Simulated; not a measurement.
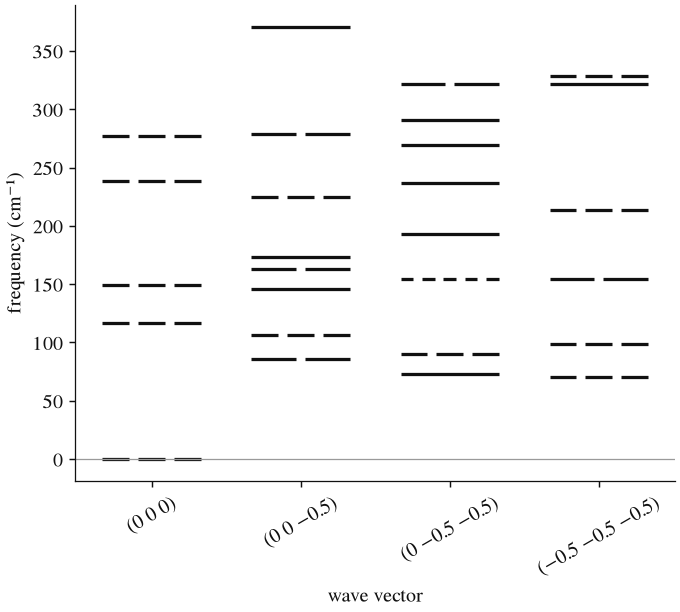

The figure shows the phonon frequencies at several wave vectors (in fractions of the reciprocal vectors of the given cell). Imaginary frequencies are drawn as negative.

Calculation: harmonic phonon frequencies at the irreducible points of a q mesh with atoms at rest in the given cell, q in fractions of the reciprocal cell vectors, no long-range term at q = 0, imaginary frequencies are negative, the first points where there are many; plane waves with PAW datasets. Level: PBE, no spin polarisation.

Q: For which of these solids was it computed?
A. SrTl, Pm-3m (No. 221), 34.9 Å³/atom
B. Be, Fm-3m (No. 225), 7.9 Å³/atom
C. Ca₃SnO, Pm-3m (No. 221), 22.7 Å³/atom
D. CdCl₂, C2/m (No. 12), 29.8 Å³/atom

A: C, Ca₃SnO: modes from 0.0 to 370.7 cm⁻¹. The others give: CdCl₂, modes from 0.0 to 213.5 cm⁻¹; Be, modes from 0.0 to 625.4 cm⁻¹; SrTl, modes from 0.0 to 111.3 cm⁻¹.

For Be, limits of the calculation: metal sensitive to the k mesh.

For Ca₃SnO, limits of the calculation: levels loosely converged; metal sensitive to the k mesh; unresolved pair at count.

For CdCl₂, limits of the calculation: vibrations at or below zero.

For SrTl, limits of the calculation: metal sensitive to the k mesh.

Cost: 4 timed runs behind this (PBE phonon) needed 9.6 to 22 min of wall time each, on one thread of Arm Neoverse V1 or Arm Neoverse V2. Launch command: `dft run input.yaml --threads 1 --pin off --max-ram 2560MiB --backend cpu --events-out ev --progress --plain --runs-dir out`. The hosts were shared with other jobs. The program was a development build.
